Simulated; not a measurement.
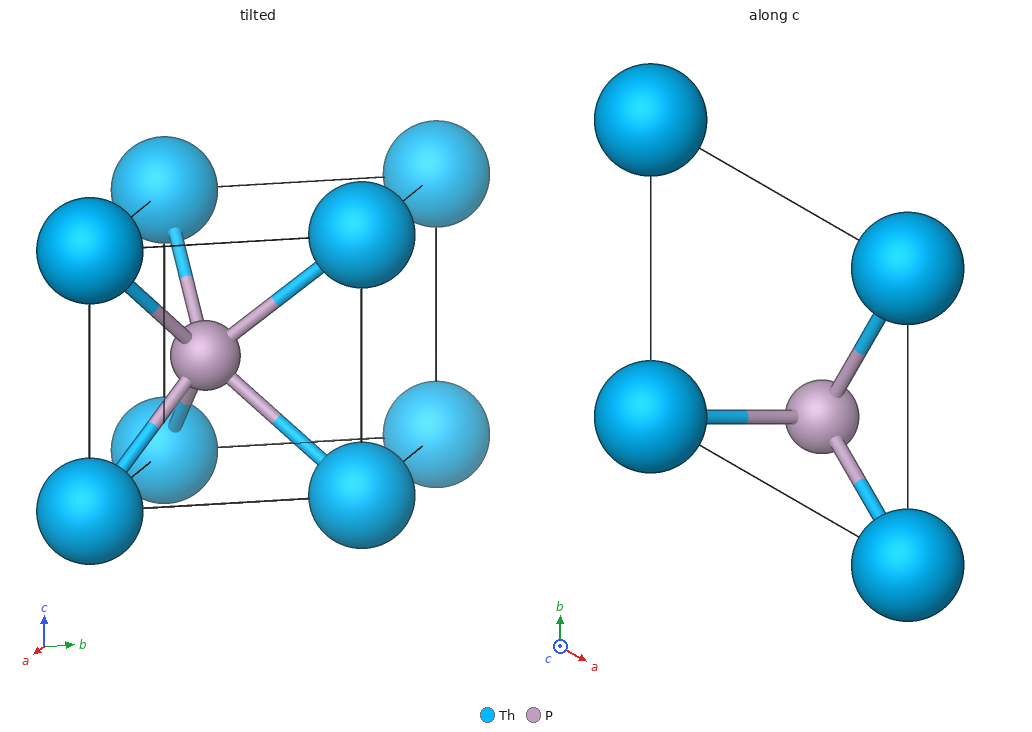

Crystal structure, ball-and-stick style, seen slightly off an axis and along the c axis. Atoms at the boundary of the conventional unit cell (the box) are drawn once for each face, edge or corner they touch. Cell: a = 3.95 Å, b = 3.95 Å, c = 3.76 Å, α = 90.00°, β = 90.00°, γ = 120.00°.

The cell started as a structure type filled with these elements by a generator (whether the compound takes this form wasn't checked). Earlier steps of the study may have refined or changed the cell and positions. The program was used for an electronic-structure calculation on it.

> What can be read from this drawing?

Formula: ThP. The lattice is primitive hexagonal and the space group P-6m2 (No. 187). The prototype is tungsten carbide (WC) type. The cell has 2 atoms, namely 1 Th, 1 P. Th is coordinated by six P in a trigonal prismatic arrangement at about 3.0 Å. The P atoms are each bonded to six Th in a trigonal prismatic arrangement at about 3.0 Å. The bonds build a three-dimensional framework.

All computed values are from DFT PBE, scalar-relativistic, plane waves, PAW. Settings: 420 eV cutoff, 10×10×10 k-mesh, Gaussian smearing of 0.05 eV, no spin polarisation.

> Is it conducting or gapped at this level?

No gap: in this calculation bands cross the Fermi level.

> State the Bader charges by element.

Th +1.57 e; P -1.57 e.

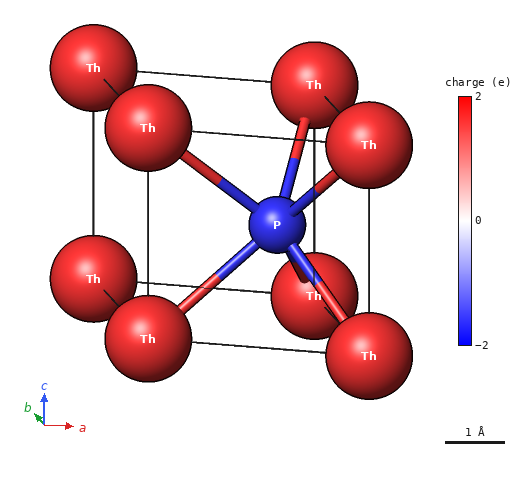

The atoms coloured by those charges. The run's cell of 2 atoms is drawn.

> Are forces and stress small enough to call this relaxed?

Yes. All forces vanish to within 0.01 eV/Å. The pressure is 0.0 GPa, close to zero.

Run time: a run of the PBE single point behind this (2 atoms in its input) needed 17 s of wall time on 2 threads of Arm Neoverse V2, with a peak memory of 0.41 GiB. Command: `dft run input.yaml --threads 2 --pin off --max-ram 3072MiB --backend cpu --events-out ev --progress --plain --runs-dir out`. The host was shared with other jobs. The program was a development build.
